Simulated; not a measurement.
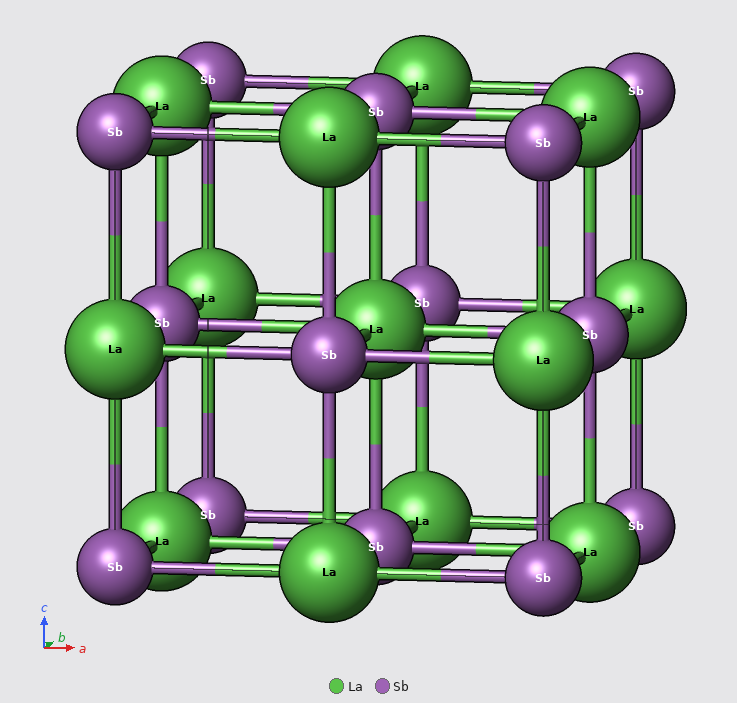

Structure drawing (ball-and-stick), viewed slightly off an axis. The conventional unit cell is drawn as a box. Cell: a = 6.55 Å, b = 6.55 Å, c = 6.55 Å, α = 90.00°, β = 90.00°, γ = 90.00°.

The cell started as a structure type known for this compound. Earlier steps of the study may have refined or changed the cell and positions. It was the input of a calculation with the program.

Question: State composition, symmetry and coordination.

Answer: The solid is LaSb. Space group: Fm-3m (No. 225). Lattice: face-centred cubic. Among the common structure types it is rock salt (NaCl type). The cell has 8 atoms, namely 4 La, 4 Sb. La bonds to six Sb in an octahedral arrangement at about 3.3 Å. Each Sb has six La in an octahedral arrangement at about 3.3 Å. The bonds build a three-dimensional framework.

Results below were computed with DFT PBE, scalar-relativistic, plane waves, PAW; the settings were an energy cutoff of 420 eV, k-points about 0.17 Å⁻¹ apart, Gaussian smearing of 0.05 eV, no spin polarisation.

Question: Classify it as metallic or gapped, with the value.

Answer: No gap: in this calculation bands cross the Fermi level.

Question: Give the Bader charge of each element.

Answer: La +1.49 e; Sb -1.49 e.

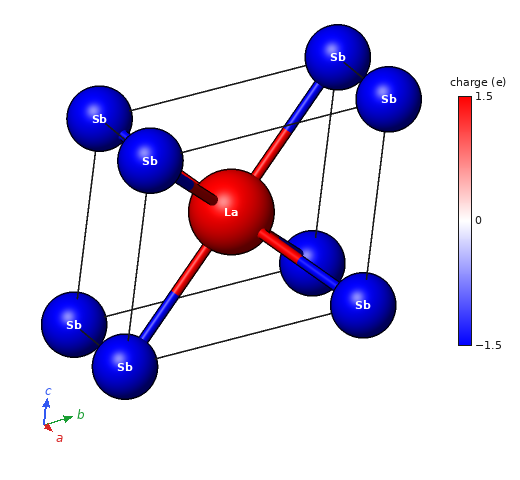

The atoms coloured by those charges. The run's cell of 2 atoms is drawn, so axes and origin can differ from the first picture.

Question: Does this geometry sit at a stationary point of the energy?

Answer: Yes. All forces vanish to within 0.01 eV/Å. The pressure is 0.0 GPa, close to zero.

The PBE single point behind this (2 atoms in its input) took 20 s (wall time) on 2 threads of Arm Neoverse N1, with a peak memory of 0.41 GiB. Launch command: `dft run input.yaml --threads 2 --pin off --max-ram 3072MiB --backend cpu --events-out ev --progress --plain --runs-dir out`. The host was shared, and the program was a development build.
